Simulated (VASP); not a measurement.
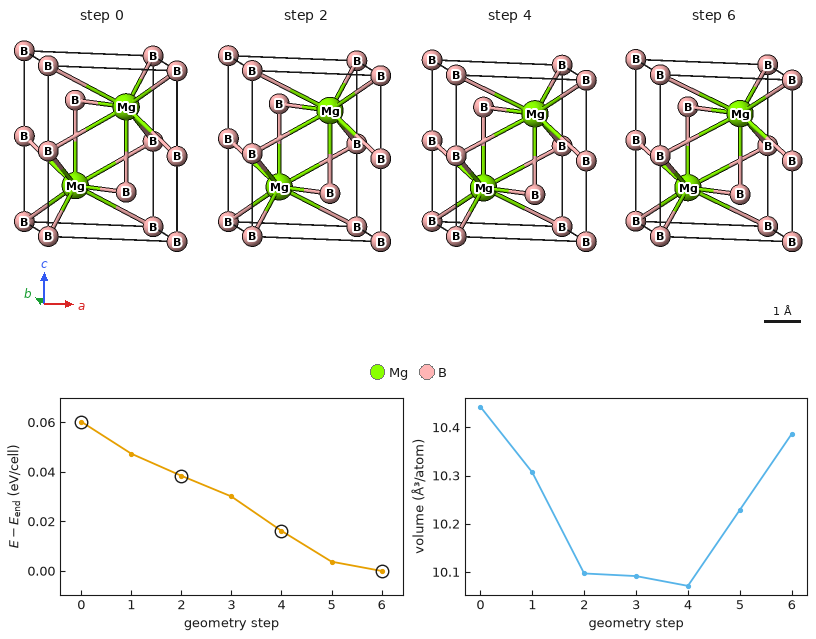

Frames of a relaxation of crystalline MgB₂ (a generated structure, set up in P6_3/mmc), marked on the history of the run. A ball-and-stick model of the cell of the calculation, seen slightly off an axis.

The run lets cell and atoms move.

Method: VASP, Kohn-Sham DFT of a periodic cell, PBE, VASP PAW PBE potentials, recommended.

The input:
```
SYSTEM = MgB2
ALGO = Fast
EDIFF = 1E-6
EDIFFG = -0.01
ENCUT = 600
GGA = PE
IBRION = 2
ISIF = 3
ISMEAR = 0
LASPH = .True.
LCHARG = .False.
LREAL = .False.
LWAVE = .False.
NELM = 60
NSW = 100
PREC = Accurate
SIGMA = 0.1
```

Launched with:
```bash
cat potpaw_PBE.64/Mg/POTCAR potpaw_PBE.64/B/POTCAR > POTCAR
mpirun -np 1 vasp_std > vasp.out
```

Describe the path.

The energy falls by 60.3 meV per cell of the calculation in 6 geometry steps. All forces vanish by symmetry, so only the cell relaxes. The pressure goes from −1.38 to −0.03 GPa. No atom moves by more than 0.005 Å relative to the cell. Cell: a = b 3.863 → 3.959 Å (+2.5 %), c 4.848 → 4.592 Å (−5.3 %). Volume −0.5 %. Some distances before and after: B–Mg 2.424 → 2.296 Å, B–Mg 2.230 → 2.286 Å, B–Mg 2.538 → 2.558 Å. Among the angles between lasting bonds that change: Mg–B–Mg 80.9° → 78.6°, Mg–B–Mg 99.1° → 101.4°. The space group stays P6_3/mmc (No. 194). From step 0 to 2: volume −3.3 %, energy −21.9 meV per cell of the calculation. From step 2 to 4: volume −0.3 %, energy −22.2 meV per cell of the calculation. From step 4 to 6: volume +3.1 %, energy −16.2 meV per cell of the calculation.

Run time: the PBE cell relaxation behind this (6 atoms in its input) took 2.9 min of wall time on one MPI rank of Intel Xeon Platinum 8559C (Emerald Rapids). The host was shared, so the time is rough.
